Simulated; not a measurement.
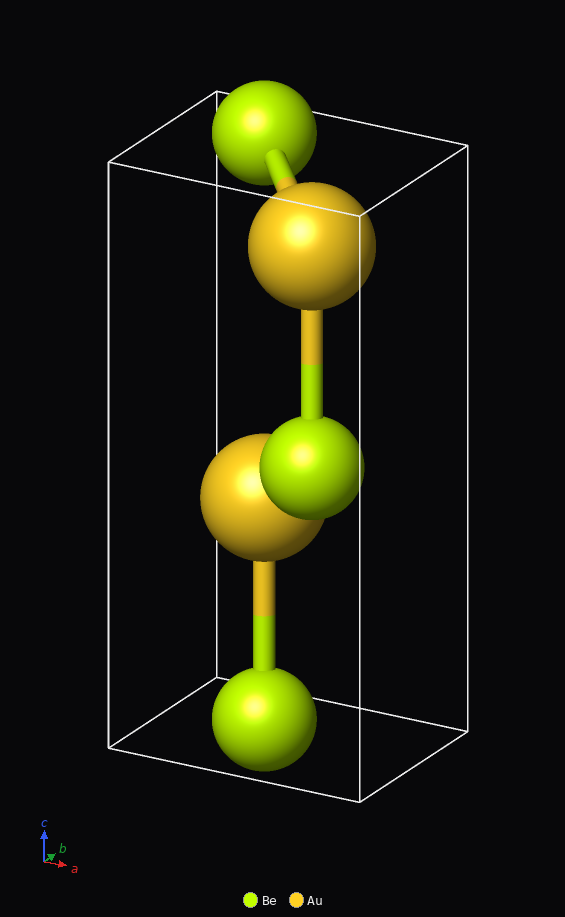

A ball-and-stick rendering, viewed slightly off an axis. The edges of the simulation cell are marked.

```xyz
4
Lattice="3.2965 0.0000 0.0000 -1.6482 2.8548 0.0000 0.0000 0.0000 5.3503" Properties=species:S:1:pos:R:3 pbc="T T T"
Be    0.0000    1.9032    0.0000
Be    1.6482    0.9516    2.6752
Au    0.0000    1.9032    2.0208
Au    1.6482    0.9516    4.6960
```

Run with an electronic-structure code, DFT, PAW plane waves, PBE and these settings: 420 eV cutoff, a 12×12×6 k-point grid, Fermi-Dirac smearing of 0.1 eV, no spin polarisation. The pressure of the cell is 55 GPa.

Question: Predict the Bader charges.

Answer: Be +1.54 e; Au -1.54 e.

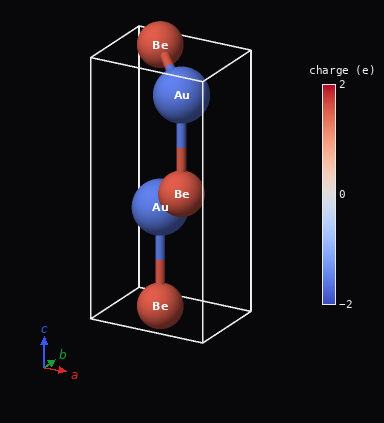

The atoms coloured by those charges.

About the cell: it is a generated cell, made by putting these elements into a known structure type (the compound may or may not exist in this form), and it is unrelaxed. A calculation with the program used it as input.

At this level of theory the cell isn't at rest (compressed, at 55 GPa), so its distances can differ from those at equilibrium, the more so the softer the solid.

The run behind this (4 atoms in its input) took 54 s of wall time on one thread (processor not recorded). The program was a development build.
